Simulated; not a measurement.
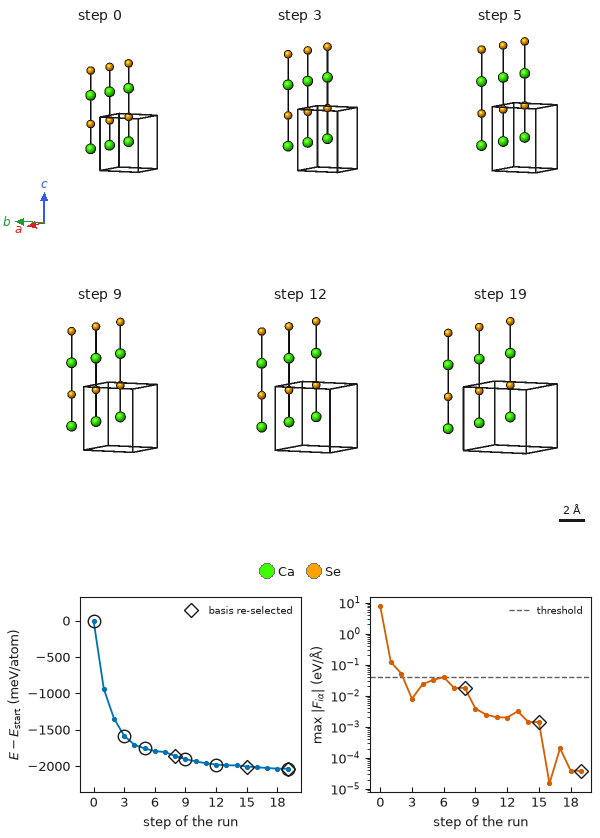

Frames of a relaxation of crystalline CaSe (a generated structure, set up in P4mm) (coarse preliminary run), marked on the history of the run. A ball-and-stick model of the cell of the calculation, repeated 3 × 1 × 2 with one cell outlined, seen from a free direction.

Computed with an electronic-structure code, DFT PBE, scalar-relativistic, plane waves, PAW. Settings: plane-wave cutoff 420 eV; k-point mesh 6 × 6 × 4; occupations gaussian; smearing width 0.1 eV; no spin polarisation; cell and atoms relaxed; force threshold 0.04 eV/Å; at most 70 steps.

Question: What happens along the run?

Answer: The energy falls by 2034 meV per atom in 16 accepted moves (19 points after the start). The largest force component goes from 7.8 to under 0.0001 eV/Å. Pressure: 37.17 GPa at the start and 0.16 GPa at the end. The SCF was repeated 3 times at an unchanged geometry on a basis and grid sized afresh for the cell, which shifted the energy by 56.9 meV per atom at most. The largest moves relative to the cell, 0.095 Å, are those of Ca and Se atoms. By element the largest moves are Ca 0.095 Å, Se 0.095 Å. Cell: a = b 3.502 → 5.738 Å (+63.9 %), c 4.409 → 5.261 Å (+19.3 %). Volume +220.4 %. Near-neighbour distances that change, for instance: Ca–Ca 3.502 → 5.738 Å, Ca–Se 2.046 → 2.630 Å, Ca–Se 2.363 → 2.630 Å. The space group (tolerance 0.01 Å) goes from P4mm (No. 99) to P4/mmm (No. 123). Energy changes below include the shifts from bases selected anew. From step 0 to 3: Ca and Se atoms move most (0.09 Å), volume +23.8 %, energy −1584 meV per atom. From step 3 to 5: volume +24.9 %, energy −172 meV per atom. From step 5 to 9: volume +26.7 %, energy −146 meV per atom. From step 9 to 12: volume +25.1 %, energy −76.2 meV per atom. From step 12 to 19: volume +30.7 %, energy −55.9 meV per atom.

Timing: the PBE cell relaxation behind this (2 atoms in its input) needed 1.9 min of wall time on one thread of Arm Neoverse V1, with a peak memory of 0.4 GiB. The command was `dft run input.yaml --threads 1 --pin off --max-ram 2048MiB --backend cpu --events-out ev --progress --plain --runs-dir out`. The host was shared with other jobs. The program was a development build.
